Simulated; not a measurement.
## Two runs on NiSi₃

System: NiSi₃ (Pm-3m, 4 atoms in the cell).
Method of run 1: DFT PBEsol, scalar-relativistic, plane waves, PAW, spin-polarised.

The structure was built on a prototype by a generator; it need not be a known phase. Text and figures count atoms from 1; the logs count them from 0 in places.

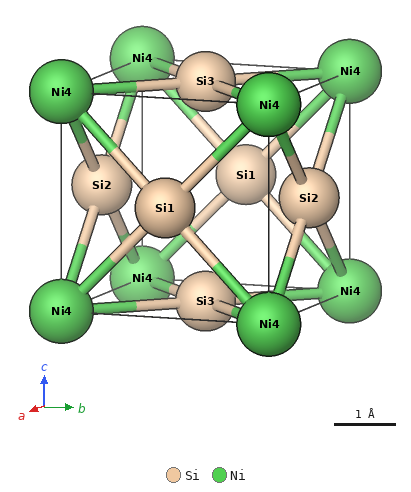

The structure as given in the input (ball-and-stick view of the cell of the calculation, seen slightly off an axis; atoms are numbered from 1 in the order of the input). An atom can appear more than once, as a periodic image.

The input, run 1:
```yaml
crystal:
  lattice:
    - [3.7003493966, 0.0, 0.0]
    - [0.0, 3.7003493966, 0.0]
    - [0.0, 0.0, 3.7003493966]
  atoms:
    - { symbol: Si, position: [0.0, 0.5, 0.5] }
    - { symbol: Si, position: [0.5, 0.0, 0.5] }
    - { symbol: Si, position: [0.5, 0.5, 0.0] }
    - { symbol: Ni, position: [0.0, 0.0, 0.0], spin: 2.5 }
basis:
  ecutwfc: 420
kpoints:
  mp_grid: { grid: [12, 12, 12] }
hamiltonian:
  xc: pbesol
scf:
  occupations: { method: gaussian, width: 0.1 }
  lower_state_search: "off"
output:
  forces: true
  stress: true
  eigenvalues: true
  populations: true
magnetization:
  spin_polarized: true
```

Launched with:
```bash
dft run input.yaml --threads 1 --pin off --max-ram 2560MiB --backend cpu --events-out ev --progress --plain --runs-dir out
```

Hardware: 1 thread of Arm Neoverse V1, 24 GiB of memory available, shared host.

Output, shortened to warnings, some set-up lines, iterations and results (run 1):
```
WARN: the starting moments were not kept: the SCF closed with an absolute magnetisation of 2.5e-7 μB, where they sum to 2.5 μB in size (1 site). That is at most 0.1 of that sum. Measured as dr2_m measures the in/out step, that magnetisation stands 1.1e-14 eV from none, at or under the dr2_threshold of 1.0e-7 eV: it is no larger than a step whose dr2_m would equal this threshold. The system may …
Basis set: ecut = 420 eV, 1021 PW (Γ), exchange–correlation on 50×50×50 points (8 copies of the dense FFT grid, shifted against one another)
Symmetry: 48 space group operations
k-points: 84 of 1728
Initial density: superposition of atomic densities (chi_scale 0.1, normalization cell)
[...]
SCF iter   1: F=—  HF=-7668.657478 eV  |F-HF|=—  |Δ(HF+E_count)|=         —  Δρ=1.78e-1 (↑7.34e-2 ↓1.78e-1)  dr2=5.88e0  dr2_m=7.22e0  M=0.439 μB ∫|m|=0.528 μB  β_m=0.30  …
SCF iter   2: F=—  HF=-7668.674773 eV  |F-HF|=—  |Δ(HF+E_count)|=   1.73e-2  Δρ=1.01e-1 (↑1.01e-1 ↓4.54e-2)  dr2=1.06e0  dr2_m=2.38e0  M=0.647 μB ∫|m|=0.773 μB  β_m=0.30  …
SCF iter   3: F=—  HF=-7668.705829 eV  |F-HF|=—  |Δ(HF+E_count)|=   3.11e-2  Δρ=8.66e-2 (↑5.50e-2 ↓8.66e-2)  dr2=9.53e-1  dr2_m=2.28e0  M=0.354 μB ∫|m|=0.491 μB  β_m=0.30  …
SCF iter   4: F=—  HF=-7668.796315 eV  |F-HF|=—  |Δ(HF+E_count)|=   9.05e-2  Δρ=7.49e-2 (↑7.49e-2 ↓7.74e-3)  dr2=2.10e0  dr2_m=7.23e-1  M=0.523 μB ∫|m|=0.637 μB  β_m=0.30  …
SCF iter   5: F=—  HF=-7668.725531 eV  |F-HF|=—  |Δ(HF+E_count)|=   7.08e-2  Δρ=4.23e-2 (↑4.22e-2 ↓4.23e-2)  dr2=8.74e-4  dr2_m=8.30e-1  M=0.309 μB ∫|m|=0.430 μB  β_m=0.30  …
[... 10 lines ...]
SCF iter  16: F=—  HF=-7668.874615 eV  |F-HF|=—  |Δ(HF+E_count)|=   2.95e-6  Δρ=4.56e-5 (↑4.08e-5 ↓4.56e-5)  dr2=2.77e-6  dr2_m=2.18e-8  M=0.000 μB ∫|m|=0.000 μB  β_m=0.85  …
SCF iter  17: F=-7668.874615 eV  HF=-7668.874615 eV  |F-HF|=8.34e-9  |Δ(HF+E_count)|=   1.64e-7  Δρ=3.72e-6 (↑3.72e-6 ↓2.44e-6)  dr2=1.38e-8  dr2_m=5.56e-10  M=0.000 μB …
SCF iter  18: F=-7668.874615 eV  HF=-7668.874615 eV  |F-HF|=7.77e-10  |Δ(HF+E_count)|=  6.33e-10  Δρ=1.09e-6 (↑1.09e-6 ↓5.01e-7)  dr2=9.49e-10  dr2_m=5.04e-11  M=0.000 μB …
SCF iter  19: F=-7668.874615 eV  HF=-7668.874615 eV  |F-HF|=9.09e-13  |Δ(HF+E_count)|=  2.82e-11  Δρ=3.29e-8 (↑3.27e-8 ↓3.29e-8)  dr2=1.99e-12  dr2_m=2.49e-14  M=0.000 μB …
SCF 1 converged in 19 iterations: F = -7668.874615 eV  dr2 = 1.99e-12
SCF converged after 19 iterations
Magnetization: 0.0000 μB (15.0000 up, 15.0000 down)
Absolute magnetization: 0.0000 μB (∫|ρ↑−ρ↓|, with the PAW one-centre terms)
Spin contamination: 0.0000 ħ² per cell (⟨S²⟩ above its minimum at these occupations)
Per-site moments (μB) at R_I (Å): [(1.890940345638e-8, 1.0793236373268564), (1.8909403868877633e-8, 1.0793236373268564), (1.8909403494398322e-8, 1.0793236373268564), (3.169875595650017e-8, 1.0793236373268564)]
Free energy (F): -7668.874615 eV
Harris-Foulkes:  -7668.874615 eV  (|F-HF|=9.09e-13)
Internal energy: -7668.864542 eV  (E = F + TS)
E sigma→0 (E₀):  -7668.869579 eV
Entropy (-TS):   -0.010073 eV (-2.518 meV/atom)
Fermi energy:    13.384958 eV
--- Per-component energies (eV) ---
  E_band       = -287.086422
  E_kinetic    = 412.873978
  E_local      = -4974.515334  (includes V_loc(G=0)·N_el)
  E_nonlocal   = 716.837802
  E_hartree    = 2175.265304
  E_xc         = -253.341786
  E_vxc        = -256.015032  (∫ρ·V_xc dr)
  E_paw        = -3094.178906  (= ΣΔE_a)
  E_vpaw       = -536.799155  (= ΣTr[D̂ρ^β])
  E_aug_tail   = 0.000584  (compensation charges beyond the density's cutoff)
  E_ewald      = -2652.098155
  E_core_change = 0.291971  (= ΣΔE_core)
  E_smearing   = -0.010073  (= −TS)
  E_closure    = -0.000000  (closes the sum)
  Σ components = -7668.874615   (vs F -7668.874615, Δ=0.00e0)
--- Forces (eV/Å), atoms counted from 1 ---
  atom   1  Si     0.00000000     0.00000000    -0.00000000
  atom   2  Si     0.00000000    -0.00000000     0.00000000
  atom   3  Si     0.00000000     0.00000000     0.00000000
  atom   4  Ni     0.00000000    -0.00000000     0.00000000
  max |Σ_I F_I| component: 1.91e-30 eV/Å
--- Stress (GPa, compression-positive) ---
        0.022995       0.000000       0.000000
        0.000000       0.022995       0.000000
        0.000000       0.000000       0.022995
  P = ⅓ Tr σ = 0.0230 GPa (0.230 kbar)
--- Löwdin populations: 4 sites ---
  site symbol       q [e]    m [muB]
     0     Si      3.9762     0.0000
     1     Si      3.9762     0.0000
     2     Si      3.9762     0.0000
     3     Ni     17.5529     0.0000
  spilling = 0.017280 (of n_electrons = 30.000000)
```

The input of run 2 differs as follows (lines with − go, lines with + come):
```diff
-  ecutwfc: 420
+  ecutwfc: 500
-  xc: pbesol
+  xc: r2scan
```

How does run 2 compare with run 1?

The total energies belong to different methods, so their difference says nothing on which is more stable or more accurate. The pressure goes from 0.02 to −1.27 GPa. The functional changes from PBEsol to r2SCAN. The SCF takes 26 iterations against 19. The plane waves at Γ go from 1021 to 1309. On the same kind of shared host run 2 took about 2.7 times as long.

Output, shortened to warnings, some set-up lines, iterations and results (run 2):
```
WARN: the starting moments were not kept: the SCF closed with an absolute magnetisation of 4.4e-6 μB, where they sum to 2.5 μB in size (1 site). That is at most 0.1 of that sum. Measured as dr2_m measures the in/out step, that magnetisation stands 4.7e-12 eV from none, at or under the dr2_threshold of 1.0e-7 eV: it is no larger than a step whose dr2_m would equal this threshold. The system may …
Basis set: ecut = 500 eV, 1309 PW (Γ), exchange–correlation on 108×108×108 points (64 copies of the dense FFT grid, shifted against one another)
Symmetry: 48 space group operations
k-points: 84 of 1728
Initial density: superposition of atomic densities (chi_scale 0.1, normalization cell)
[...]
SCF iter   1: F=-7754.836776 eV  HF=-7760.568921 eV  |F-HF|=5.73e0  |Δ(HF+E_count)|=         —  Δρ=1.84e-1 (↑5.74e-2 ↓1.84e-1)  dr2=8.13e0  dr2_τ=7.82e-2  dr2_m=6.59e0  …
SCF iter   2: F=-7759.971655 eV  HF=-7760.523022 eV  |F-HF|=5.51e-1  |Δ(HF+E_count)|=   4.59e-2  Δρ=8.74e-2 (↑8.74e-2 ↓4.10e-2)  dr2=8.27e-1  dr2_τ=1.07e-2  dr2_m=1.79e0  …
SCF iter   3: F=-7760.199344 eV  HF=-7760.675393 eV  |F-HF|=4.76e-1  |Δ(HF+E_count)|=   1.52e-1  Δρ=8.30e-2 (↑4.73e-2 ↓8.30e-2)  dr2=1.09e0  dr2_τ=1.14e-2  dr2_m=1.92e0  …
SCF iter   4: F=-7757.657848 eV  HF=-7760.930272 eV  |F-HF|=3.27e0  |Δ(HF+E_count)|=   2.55e-1  Δρ=7.64e-2 (↑7.64e-2 ↓2.45e-2)  dr2=3.98e0  dr2_τ=8.27e-3  dr2_m=3.36e-1  …
SCF iter   5: F=-7760.594850 eV  HF=-7760.765377 eV  |F-HF|=1.71e-1  |Δ(HF+E_count)|=   1.65e-1  Δρ=4.90e-2 (↑4.90e-2 ↓1.89e-2)  dr2=3.66e-1  dr2_τ=5.49e-3  dr2_m=5.31e-1  …
[... 17 lines ...]
SCF iter  23: F=-7760.953427 eV  HF=-7760.953427 eV  |F-HF|=1.31e-7  |Δ(HF+E_count)|=   3.27e-6  Δρ=3.69e-5 (↑3.69e-5 ↓9.96e-6)  dr2=3.52e-7  dr2_τ=1.58e-9  dr2_m=2.47e-7  …
SCF iter  24: F=-7760.953428 eV  HF=-7760.953427 eV  |F-HF|=2.88e-7  |Δ(HF+E_count)|=   2.45e-7  Δρ=9.03e-6 (↑9.03e-6 ↓6.54e-6)  dr2=2.74e-9  dr2_τ=5.64e-11  dr2_m=2.81e-8  …
SCF iter  25: F=-7760.953428 eV  HF=-7760.953428 eV  |F-HF|=1.81e-9  |Δ(HF+E_count)|=   4.13e-7  Δρ=9.98e-7 (↑9.98e-7 ↓3.27e-7)  dr2=2.98e-10  dr2_τ=1.28e-12  dr2_m=1.43e-10  …
SCF iter  26: F=-7760.953428 eV  HF=-7760.953428 eV  |F-HF|=1.91e-11  |Δ(HF+E_count)|=  8.59e-10  Δρ=7.72e-7 (↑7.72e-7 ↓7.03e-7)  dr2=8.26e-10  dr2_τ=8.92e-13  dr2_m=4.36e-12 …
SCF 1 converged in 26 iterations: F = -7760.953428 eV  dr2 = 8.26e-10
this state was not tested for a lower state beside it, because the mixer in use, unlike msr1, does not test its closes by its own steps (another_mixer; see scf.mixing.algorithm and scf.lower_state_search)
SCF converged after 26 iterations
Magnetization: -0.0000 μB (15.0000 up, 15.0000 down)
Absolute magnetization: 0.0000 μB (∫|ρ↑−ρ↓|, with the PAW one-centre terms)
Spin contamination: 0.0000 ħ² per cell (⟨S²⟩ above its minimum at these occupations)
Per-site moments (μB) at R_I (Å): [(9.974640904350475e-9, 1.0793236373268564), (9.974641009878498e-9, 1.0793236373268564), (9.974640895429124e-9, 1.0793236373268564), (-1.3326406710015867e-6, 1.0793236373268564)]
Free energy (F): -7760.953428 eV
Harris-Foulkes:  -7760.953428 eV  (|F-HF|=1.91e-11)
Internal energy: -7760.942995 eV  (E = F + TS)
E sigma→0 (E₀):  -7760.948211 eV
Entropy (-TS):   -0.010433 eV (-2.608 meV/atom)
Fermi energy:    13.490414 eV
--- Per-component energies (eV) ---
  E_band       = -311.960938
  E_kinetic    = 412.154077
  E_local      = -4982.054724  (includes V_loc(G=0)·N_el)
  E_nonlocal   = 717.702035
  E_hartree    = 2186.712028
  E_xc         = -236.612355
  E_vxc        = -272.662324  (∫ρ·V_xc dr)
  E_paw        = -3206.216806  (= ΣΔE_a)
  E_vpaw       = -576.058993  (= ΣTr[D̂ρ^β])
  E_aug_tail   = 0.000274  (compensation charges beyond the density's cutoff)
  E_vtau       = 15.537386  (kinetic-family band-sum trace: ∫τ·v_τ [+ j·A + Jᵃ·Aᵃ] dr)
  E_ewald      = -2652.098155
  E_core_change = -0.529368  (= ΣΔE_core)
  E_smearing   = -0.010433  (= −TS)
  E_closure    = -0.000000  (closes the sum)
  Σ components = -7760.953428   (vs F -7760.953428, Δ=0.00e0)
--- Forces (eV/Å), atoms counted from 1 ---
  atom   1  Si     0.00000000     0.00000000    -0.00000000
  atom   2  Si    -0.00000000     0.00000000     0.00000000
  atom   3  Si    -0.00000000    -0.00000000     0.00000000
  atom   4  Ni    -0.00000000     0.00000000    -0.00000000
  max |Σ_I F_I| component: 2.07e-30 eV/Å
--- Stress (GPa, compression-positive) ---
       -1.273212       0.000000       0.000000
        0.000000      -1.273212       0.000000
        0.000000       0.000000      -1.273212
  P = ⅓ Tr σ = -1.2732 GPa (-12.732 kbar)
--- Löwdin populations: 4 sites ---
  site symbol       q [e]    m [muB]
     0     Si      3.9724    -0.0000
     1     Si      3.9724    -0.0000
     2     Si      3.9724    -0.0000
     3     Ni     17.5442    -0.0000
  spilling = 0.017952 (of n_electrons = 30.000000)
```

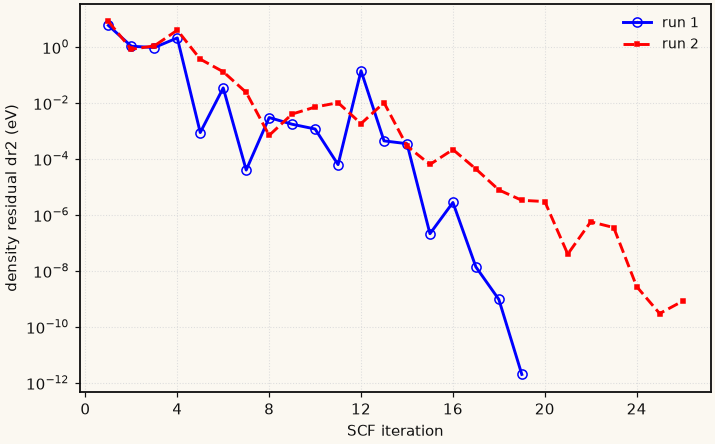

Convergence of the two runs: density residual dr2 against the SCF iteration. Run 1 takes 19 iterations in all, and run 2 takes 26.

The two runs side by side:

| quantity | run 1 | run 2 |
| --- | --- | --- |
| outcome | converged | converged |
| free energy per atom (eV) | −1917.2187 | −1940.2384 |
| energy per atom, smearing taken to zero (eV) | −1917.2174 | −1940.2371 |
| gap on the mesh (eV) | 0.00 | 0.00 |
| net moment of the cell (μB) | 0.00 | 0.00 |
| absolute moment of the cell (μB) | 0.00 | 0.00 |
| pressure (GPa) | 0.02 | −1.27 |
| largest force (eV/Å) | 0.000 | 0.000 |
| SCF iterations | 19 | 26 |
| irreducible k-points | 84 | 84 |
| plane waves at Γ | 1021 | 1309 |
| wall time (shared host) | 27 s | 74 s |

For run 1: Warnings: starting moments were lost or changed. For run 2: The electronic state found may not be the lowest one. Warnings: starting moments were lost or changed; no lower state was ruled out.
